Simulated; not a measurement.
# Geometry relaxation of CsBr

- system: CsBr (2 atoms in the cell)
- method: DFT, PBE, all-electron LAPW, non-relativistic, no spin polarisation

It belongs to a series of runs on one base structure; here: no relativity, cell and atoms relaxed. Figures and captions count atoms from 1; the log counts them from 0 in places.

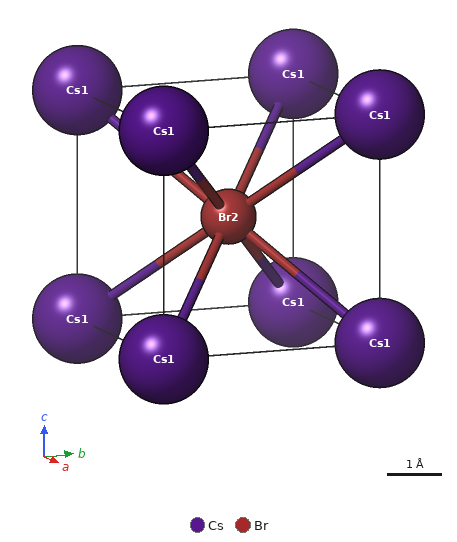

Fig. 1: The input geometry (ball-and-stick view of the cell of the calculation, seen slightly off an axis; atoms are numbered from 1 in the order of the input). Near neighbours in the crystal (not all of them lie inside the picture): Cs has 8 Br at 3.80 Å; Br has 8 Cs at 3.80 Å.

### Key numbers

- outcome: converged
- space group (tolerance 0.01 Å): Pm-3m (221)
- electrons in bands: 50
- free energy: −275652.9707 eV
- Fermi energy: 7.130 eV
- gap on the k-point mesh: 4.77 eV
- pressure: 0.00 GPa
- final volume: 85.84 Å³
- largest force (length of the vector) at the end: under 0.001 eV/Å
- final cell: a = 4.411 Å, b = 4.411 Å, c = 4.411 Å, α = 90.00°, β = 90.00°, γ = 90.00°
- hardware: 1 thread of Arm Neoverse V2, 24 GiB of memory available, shared host
- wall time: 11 s
- peak memory: 0.26 GiB

### The input
```yaml
crystal:
  lattice:
    - [4.3893007101, 0.0, 0.0]
    - [0.0, 4.3893007101, 0.0]
    - [0.0, 0.0, 4.3893007101]
  atoms:
    - { symbol: Cs, position: [0.0, 0.0, 0.0] }
    - { symbol: Br, position: [0.5, 0.5, 0.5] }
kpoints:
  mp_grid: { grid: [7, 7, 7] }
scf:
  occupations: { method: fermi_dirac, width: 0.02 }
hamiltonian:
  xc: pbe
  pseudopotentials:
    kind: all_electron
    lapw: { basis_error: 0.0005 }
    relativity: none
output:
  forces: true
  stress: true
  eigenvalues: true
relax:
  f_tol: 0.005
  max_steps: 20
  cell: {}
```

Launched with:
```bash
dft run input.yaml --threads 1 --pin off --max-ram 2048MiB --backend cpu --events-out ev --progress --plain --runs-dir out
```

### Output
```
The last accepted step is kept in [file] (removed where the run ends without a failure and the disk answers)
LAPW: plane waves up to 5.421 Å⁻¹, error target 5.0e-4 eV per atom; Br in spheres of 1.810 Å, 23 of its electrons in bands, Dirac shells []; Cs in spheres of 1.877 Å, 27 of its electrons in bands, Dirac shells [] (how accurate: hamiltonian.pseudopotentials.lapw.basis_error, Limitations)
Engine: dft, aarch64-unknown-linux-gnu
Pseudopotentials: kind: all_electron
Pseudopotential: Cs, LAPW, valence charge 27, lapw/all_electron/none/Cs, Schrödinger's equation, point nucleus
Pseudopotential: Br, LAPW, valence charge 23, lapw/all_electron/none/Br, Schrödinger's equation, point nucleus
Functional definition: PBE
  parameter kappa = 0.804
  parameter beta = 0.06672455060314922
  exchange = pbe_x(kappa = kappa, mu = beta*pi^2/3)
  correlation = pbe_c(beta = beta)
Crystal: 2 atoms, lattice volume = 84.564 Å³
Basis set: ecut = 111.9556342234673 eV, 251 PW (Γ), exchange–correlation at level 2
Bands: 30, of which v1, the nominal top of the filled ones, is band 25 counted from 1 (24 counted from 0)
Symmetry: 48 space group operations
Space group: Pm-3m (ITA 221), of the structure as read, at distance tolerance 4.4e-5 Å
k-points: 20 of 343
Non-local potential: Cs, projectors of the file, none
Non-local potential: Br, projectors of the file, none
Initial density: superposition of atomic densities (chi_scale 0.1, normalization cell, long waves kept (reshape's long-wave potential 0.00 eV rms))
Initial wavefunctions: plane waves of lowest kinetic energy (no species holds an atomic orbital)
Functional: x = pbe(κ = 0.804, μ = 0.2195149727645171), c = pbe(β = 0.06672455060314922)
iter 1 solved again at ethr=7.47e-4 eV; its pass at ethr=1.00e-1 eV (dr2=3.74e-1 eV) is discarded
SCF iter   1: F=—  HF=-275653.232002 eV  |F-HF|=—  |Δ(HF+E_count)|=         —  Δρ=1.18e-2  dr2=3.74e-1  ethr=7.47e-4  ⟨swp⟩=2.5  Hψ=3535  notcnv=0
preconditioner: auto → Resta (q_TF=auto, 2.500 Å⁻¹)  ε∞=2.4  [insulator: Δε(μ)=5.530 eV  Ē_g=13.463 eV  σ=0.020 eV  W_gap=1.00  n_scr=26 (ndim 8)  ℏωp=16.2 eV  f_vac=0.139  D(μ)=0.00/eV (n_scr^D=0)  ε∞_Penn≈2.4]
SCF iter   2: F=—  HF=-275652.971080 eV  |F-HF|=—  |Δ(HF+E_count)|=   2.61e-1  Δρ=5.57e-3  dr2=9.23e-2  ethr=7.47e-4  ⟨swp⟩=3.0  Hψ=2102  notcnv=0
SCF iter   3: F=—  HF=-275652.965824 eV  |F-HF|=—  |Δ(HF+E_count)|=   5.26e-3  Δρ=3.30e-3  dr2=3.37e-2  ethr=1.85e-4  ⟨swp⟩=2.6  Hψ=1981  notcnv=0  defer=1
iter 4 solved again at ethr=3.17e-6 eV; its pass at ethr=6.74e-5 eV (dr2=1.58e-3 eV) is discarded
SCF iter   4: F=—  HF=-275652.969816 eV  |F-HF|=—  |Δ(HF+E_count)|=         —  Δρ=7.25e-4  dr2=1.58e-3  ethr=3.17e-6  ⟨swp⟩=2.0  Hψ=3226  notcnv=0
the basis was enlarged: its passes take 46.0 KiB over the memory plan, 1 of 1 planned eigensolver slots
SCF iter   5: F=—  HF=-275652.969817 eV  |F-HF|=—  |Δ(HF+E_count)|=   1.95e-6  Δρ=1.76e-4  dr2=3.46e-5  ethr=3.17e-6  ⟨swp⟩=3.0  Hψ=2081  notcnv=0
SCF iter   6: F=—  HF=-275652.969896 eV  |F-HF|=—  |Δ(HF+E_count)|=   7.89e-5  Δρ=3.88e-5  dr2=1.45e-6  ethr=6.93e-8  ⟨swp⟩=3.0  Hψ=2054  notcnv=0
SCF iter   7: F=—  HF=-275652.969909 eV  |F-HF|=—  |Δ(HF+E_count)|=   1.29e-5  Δρ=2.15e-5  dr2=4.47e-7  ethr=2.90e-9  ⟨swp⟩=3.0  Hψ=2007  notcnv=0
SCF iter   8: F=-275652.969911 eV  HF=-275652.969911 eV  |F-HF|=6.86e-8  |Δ(HF+E_count)|=   1.35e-6  Δρ=4.86e-6  dr2=2.99e-8  ethr=8.95e-10  ⟨swp⟩=3.0  Hψ=2074  notcnv=0
SCF 1 converged in 8 iterations: F = -275652.969911 eV  dr2 = 2.99e-8
relax step   1: F+E_penalty+E_count = -275652.96991074 eV  Δ(F+E_penalty+E_count) = +0.000e0 eV  max|allowed force component| = 7.190e-32 eV/Å  Δτ_max = 0.0000 Å  P = +0.191 GPa  Ω = 84.564 Å³  (8 SCF iters, accepted)
Crystal: 2 atoms, lattice volume = 85.004 Å³
Basis set: ecut = 111.56877153762252 eV, 251 PW (Γ), exchange–correlation at level 2
Initial density: handed on by an earlier stage of this run
Initial wavefunctions: those handed on with the density
iter 1 solved again at ethr=1.22e-8 eV; its pass at ethr=1.00e-1 eV (dr2=6.12e-6 eV) is discarded
SCF iter   1: F=—  HF=-275652.970339 eV  |F-HF|=—  |Δ(HF+E_count)|=         —  Δρ=4.65e-5  dr2=6.00e-6  ethr=1.22e-8  ⟨swp⟩=5.9  Hψ=3255  notcnv=0
preconditioner: auto → Resta (q_TF=auto, 2.497 Å⁻¹)  ε∞=2.5  [insulator: Δε(μ)=4.807 eV  Ē_g=13.275 eV  σ=0.020 eV  W_gap=1.00  n_scr=26 (ndim 8)  ℏωp=16.1 eV  f_vac=0.255  D(μ)=0.00/eV (n_scr^D=0)  ε∞_Penn≈2.5]
SCF iter   2: F=—  HF=-275652.970345 eV  |F-HF|=—  |Δ(HF+E_count)|=   6.10e-6  Δρ=1.68e-5  dr2=9.47e-7  ethr=1.20e-8  ⟨swp⟩=2.0  Hψ=1943  notcnv=0
SCF iter   3: F=—  HF=-275652.970345 eV  |F-HF|=—  |Δ(HF+E_count)|=   2.15e-7  Δρ=1.15e-5  dr2=4.54e-7  ethr=1.89e-9  ⟨swp⟩=2.0  Hψ=1940  notcnv=0
iter 4 solved again at ethr=8.75e-11 eV; its pass at ethr=9.08e-10 eV (dr2=4.37e-8 eV) is discarded
SCF iter   4: F=-275652.970345 eV  HF=-275652.970345 eV  |F-HF|=1.01e-8  |Δ(HF+E_count)|=   2.11e-8  Δρ=3.58e-6  dr2=4.37e-8  ethr=8.75e-11  ⟨swp⟩=2.0  Hψ=3160  notcnv=0
SCF 2 converged in 4 iterations: F = -275652.970345 eV  dr2 = 4.37e-8
relax step   2: F+E_penalty+E_count = -275652.97034466 eV  Δ(F+E_penalty+E_count) = -4.339e-4 eV  max|allowed force component| = 1.746e-32 eV/Å  Δτ_max = 0.0000 Å  P = +0.125 GPa  Ω = 85.004 Å³  (4 SCF iters, accepted)
Crystal: 2 atoms, lattice volume = 85.841 Å³
Basis set: ecut = 110.84237097068139 eV, 251 PW (Γ), exchange–correlation at level 2
iter 1 solved again at ethr=4.81e-8 eV; its pass at ethr=1.00e-1 eV (dr2=2.41e-5 eV) is discarded
SCF iter   1: F=—  HF=-275652.970691 eV  |F-HF|=—  |Δ(HF+E_count)|=         —  Δρ=9.29e-5  dr2=2.36e-5  ethr=4.81e-8  ⟨swp⟩=5.8  Hψ=3242  notcnv=0
preconditioner: auto → Resta (q_TF=auto, 2.493 Å⁻¹)  ε∞=2.5  [insulator: Δε(μ)=4.775 eV  Ē_g=13.256 eV  σ=0.020 eV  W_gap=1.00  n_scr=26 (ndim 8)  ℏωp=16.0 eV  f_vac=0.255  D(μ)=0.00/eV (n_scr^D=0)  ε∞_Penn≈2.5]
SCF iter   2: F=—  HF=-275652.970679 eV  |F-HF|=—  |Δ(HF+E_count)|=   1.19e-5  Δρ=3.48e-5  dr2=4.00e-6  ethr=4.72e-8  ⟨swp⟩=2.0  Hψ=1940  notcnv=0
SCF iter   3: F=—  HF=-275652.970679 eV  |F-HF|=—  |Δ(HF+E_count)|=   6.72e-7  Δρ=2.34e-5  dr2=1.87e-6  ethr=8.01e-9  ⟨swp⟩=2.0  Hψ=1940  notcnv=0
iter 4 solved again at ethr=3.25e-10 eV; its pass at ethr=3.73e-9 eV (dr2=1.63e-7 eV) is discarded
SCF iter   4: F=—  HF=-275652.970678 eV  |F-HF|=—  |Δ(HF+E_count)|=   5.02e-8  Δρ=6.80e-6  dr2=1.63e-7  ethr=3.25e-10  ⟨swp⟩=2.0  Hψ=3160  notcnv=0
SCF iter   5: F=-275652.970678 eV  HF=-275652.970678 eV  |F-HF|=2.79e-9  |Δ(HF+E_count)|=   9.08e-9  Δρ=1.40e-6  dr2=1.80e-9  ethr=3.25e-10  ⟨swp⟩=2.0  Hψ=1940  notcnv=0
SCF 3 converged in 5 iterations: F = -275652.970678 eV  dr2 = 1.80e-9
relax step   3: F+E_penalty+E_count = -275652.97067845 eV  Δ(F+E_penalty+E_count) = -3.338e-4 eV  max|allowed force component| = 9.861e-32 eV/Å  Δτ_max = 0.0000 Å  P = +0.004 GPa  Ω = 85.841 Å³  (5 SCF iters, accepted)
iter 1 solved again at ethr=4.60e-11 eV; its pass at ethr=1.00e-1 eV (dr2=2.30e-8 eV) is discarded
SCF iter   1: F=—  HF=-275652.970666 eV  |F-HF|=—  |Δ(HF+E_count)|=         —  Δρ=1.21e-6  dr2=1.24e-9  ethr=4.60e-11  ⟨swp⟩=10.2  Hψ=4821  notcnv=0  reapply=14
preconditioner: auto → Resta (q_TF=auto, 2.493 Å⁻¹)  ε∞=2.5  [insulator: Δε(μ)=4.768 eV  Ē_g=13.254 eV  σ=0.020 eV  W_gap=1.00  n_scr=26 (ndim 8)  ℏωp=16.0 eV  f_vac=0.255  D(μ)=0.00/eV (n_scr^D=0)  ε∞_Penn≈2.5]
SCF iter   2: F=-275652.970678 eV  HF=-275652.970678 eV  |F-HF|=1.40e-9  |Δ(HF+E_count)|=   1.19e-5  Δρ=6.71e-7  dr2=7.42e-10  ethr=4.81e-12 (applied; sched 2.49e-12)  ⟨swp⟩=3.9  Hψ=2198  notcnv=0
SCF 4 converged in 2 iterations: F = -275652.970678 eV  dr2 = 7.42e-10
relax step   4: F+E_penalty+E_count = -275652.97067831 eV  Δ(F+E_penalty+E_count) = +1.419e-7 eV  max|allowed force component| = 5.259e-31 eV/Å  Δτ_max = 0.0000 Å  P = +0.004 GPa  Ω = 85.841 Å³  stress off target by 4.09e-3 GPa  SCF on the basis re-selected at this cell (its energy is not comparable with the rows above)  (2 SCF iters)
```

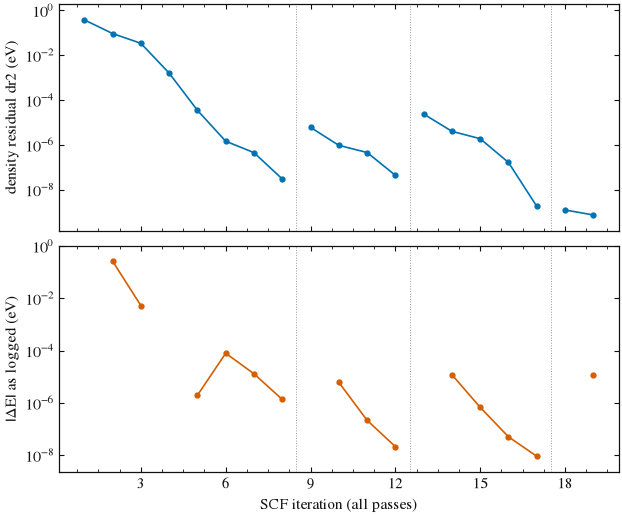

Fig. 2: Convergence of the self-consistent field: density residual dr2 and size of the energy change against the SCF iteration. The dotted lines part the SCF passes of the relaxation: geometry steps, rejected trials and re-solves on a re-selected basis. The passes take 8, 4, 5 and 2 iterations.

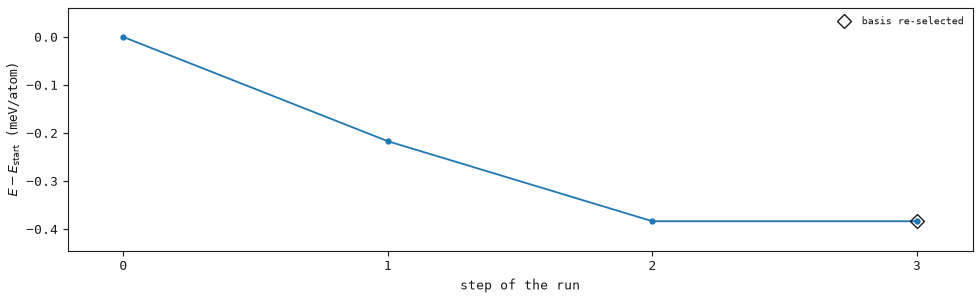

Fig. 3: Progress of the relaxation, step by step (the first geometry is step 0 here and step 1 in the log).

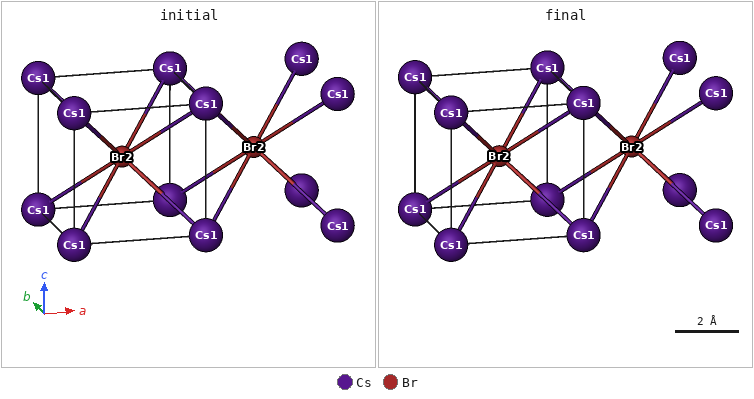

Fig. 4: Before (left) and after (right) the relaxation, at one scale (ball-and-stick view of the cell of the calculation, repeated 2 × 1 × 1, seen slightly off an axis). The energy falls by 0.4 meV per atom in 2 geometry steps. All forces vanish by symmetry, so only the cell relaxes. The pressure goes from 0.19 to 0.00 GPa. No atom moves by more than 0.005 Å relative to the cell. The volume changes by +1.5 %, with a = b = c 4.389 → 4.411 Å (+0.5 %). Among the contacts that change: Cs1–Br2 3.801 → 3.820 Å. The space group stays Pm-3m (No. 221). A last SCF at the same geometry on a re-selected plane-wave basis shifts the energy by next to nothing (0.0 meV per atom). (Atoms are counted from 1 in the order of the input.)

```
basis re-selected at this cell: Δ(F+E_penalty+E_count) = +1.419e-7 eV, ΔP = +0.000 GPa vs the last step (what re-selecting the basis moved, after the strain that the cell walked since its last selection, with what the two solves' SCF thresholds leave and, on support functions, any second-order correction that the steps lacked; it is no measure of the basis error at this ecutwfc). This SCF's stress stands 4.09e-3 GPa from its target on what of the cell is left free (relax.cell.stress_tol is 5.00e-2 GPa) and its largest allowed force component is 5.26e-31 eV/Å (relax.f_tol is 5.00e-3 eV/Å): within both
SCF converged after 2 iterations
Free energy (F): -275652.970678 eV
Harris-Foulkes:  -275652.970678 eV  (|F-HF|=1.40e-9)
Internal energy: -275652.970678 eV  (E = F + TS)
E sigma→0 (E₀):  -275652.970678 eV
Fermi energy:    7.130419 eV
--- Per-component energies (eV) ---
  E_band       = -3438.708121
  E_kinetic    = 275539.020417
  E_xc         = -7545.927965
  E_electrostatic = -543646.063131  (all electrons and nuclei)
  E_smearing   = -0.000000  (= −TS)
  E_closure    = 0.000000  (closes the sum)
  E_atoms      = -275646.815762  (free atoms, spherical and without spin; not in F)
  Σ components = -275652.970678   (vs F -275652.970678, Δ=0.00e0)
  Basis errors (estimates in eV, not in F): energy 1.7e-4 per atom: plane waves 1.5e-4 (7.9e-5 summed), levels above the bands 8.5e-114, relativity 0.0e0, radial functions 2.0e-5, core shells 3.1e-7; eigenvalues (radial functions only) 6.0e-6; not estimated: angular momenta, meshes, grids; target (lapw.basis_error) 5.0e-4; muffin-tin radii Br 1.820 Å, Cs 1.886 Å
--- Forces (eV/Å), atoms counted from 1 ---
  atom   1  Cs     0.00000000     0.00000000    -0.00000000
  atom   2  Br    -0.00000000     0.00000000     0.00000000
  max |Σ_I F_I| component: 1.05e-30 eV/Å
--- Stress (GPa, compression-positive) ---
        0.004087      -0.000000       0.000000
       -0.000000       0.004087      -0.000000
        0.000000      -0.000000       0.004087
  P = ⅓ Tr σ = 0.0041 GPa (0.041 kbar)
--- Band table (eV; the first three rows and the last of 20) ---
  k-point 0: bands = ["-191.6556", "-158.3820", "-158.3820", "-158.3820", "-145.4642", "-145.4642", "-145.4642", "-65.6364", "-65.6364", "-65.6345", "-65.6345", "-65.6345", "-55.0670", "-55.0670", "-55.0670", "-55.0665", "-55.0665", "-13.0651", "-6.8177", "-1.7354", "-1.7354", "-1.7354", "4.7183", "4.7183", "4.7183", "9.4862", "9.5279", "9.5279", "13.2117", "13.2117"]
  k-point 1: bands = ["-191.6556", "-158.3820", "-158.3820", "-158.3820", "-145.4642", "-145.4642", "-145.4642", "-65.6364", "-65.6364", "-65.6345", "-65.6345", "-65.6345", "-55.0670", "-55.0670", "-55.0670", "-55.0665", "-55.0665", "-13.0544", "-6.8220", "-1.7999", "-1.7206", "-1.7206", "4.4683", "4.6894", "4.6894", "9.6416", "9.8977", "9.9227", "13.1029", "13.1029"]
  k-point 2: bands = ["-191.6556", "-158.3820", "-158.3820", "-158.3820", "-145.4642", "-145.4642", "-145.4642", "-65.6364", "-65.6364", "-65.6345", "-65.6345", "-65.6345", "-55.0670", "-55.0670", "-55.0670", "-55.0665", "-55.0665", "-13.0302", "-6.8330", "-1.9350", "-1.6870", "-1.6870", "3.9968", "4.6227", "4.6227", "9.9519", "10.8053", "10.9422", "12.9648", "12.9648"]
  k-point 19: bands = ["-191.6556", "-158.3820", "-158.3820", "-158.3820", "-145.4642", "-145.4642", "-145.4642", "-65.6364", "-65.6364", "-65.6345", "-65.6345", "-65.6345", "-55.0670", "-55.0670", "-55.0670", "-55.0665", "-55.0665", "-12.9213", "-6.6780", "-2.0710", "-2.0601", "-2.0601", "3.7820", "3.7820", "3.8560", "11.8927", "12.3081", "12.3081", "13.2343", "13.2343"]
--- Relaxed structure (3 steps of the walk, 3 accepted, 1 SCFs on fresh bases) ---
  F+E_penalty+E_count = -275652.97067831 eV   max|allowed force component| = 5.259e-31 eV/Å   (the final SCF, on the basis selected at the relaxed cell)
  cell:  # Å, volume = 85.8413 Å³
    - [4.41128796514963, 4.784732205587039e-34, 8.024708101613482e-36]
    - [-1.9560225997682864e-34, 4.41128796514963, 0.0]
    - [-2.407412430484045e-35, 0.0, 4.41128796514963]
  atoms:
    - { symbol: Cs, position: [4.7991377574748926e-36, -5.713259235090815e-37, 0.0] }
    - { symbol: Br, position: [0.49999999999999994, 0.49999999999999994, 0.49999999999999994] }
```

### Trajectory as extended XYZ (Å, eV, eV/Å), 4 frames, from step=1 to step=4
```
2
Lattice="4.3893 0.0000 0.0000 0.0000 4.3893 0.0000 0.0000 0.0000 4.3893" Properties=species:S:1:pos:R:3:forces:R:3 step=1 energy=-275652.96991 pressure_GPa=0.19
Cs    0.0000    0.0000    0.0000    0.0000   0.0000   0.0000
Br    2.1947    2.1947    2.1947    0.0000   0.0000   0.0000
2
Lattice="4.3969 0.0000 0.0000 0.0000 4.3969 0.0000 0.0000 0.0000 4.3969" Properties=species:S:1:pos:R:3:forces:R:3 step=2 energy=-275652.97034 pressure_GPa=0.12
Cs    0.0000    0.0000    0.0000    0.0000   0.0000   0.0000
Br    2.1985    2.1985    2.1985    0.0000   0.0000   0.0000
2
Lattice="4.4113 0.0000 0.0000 0.0000 4.4113 0.0000 0.0000 0.0000 4.4113" Properties=species:S:1:pos:R:3:forces:R:3 step=3 energy=-275652.97068 pressure_GPa=0.00
Cs    0.0000    0.0000    0.0000    0.0000   0.0000   0.0000
Br    2.2056    2.2056    2.2056    0.0000   0.0000   0.0000
2
Lattice="4.4113 0.0000 0.0000 0.0000 4.4113 0.0000 0.0000 0.0000 4.4113" Properties=species:S:1:pos:R:3:forces:R:3 step=4 energy=-275652.97068 pressure_GPa=0.00
Cs    0.0000    0.0000    0.0000    0.0000   0.0000   0.0000
Br    2.2056    2.2056    2.2056    0.0000   0.0000   0.0000
```
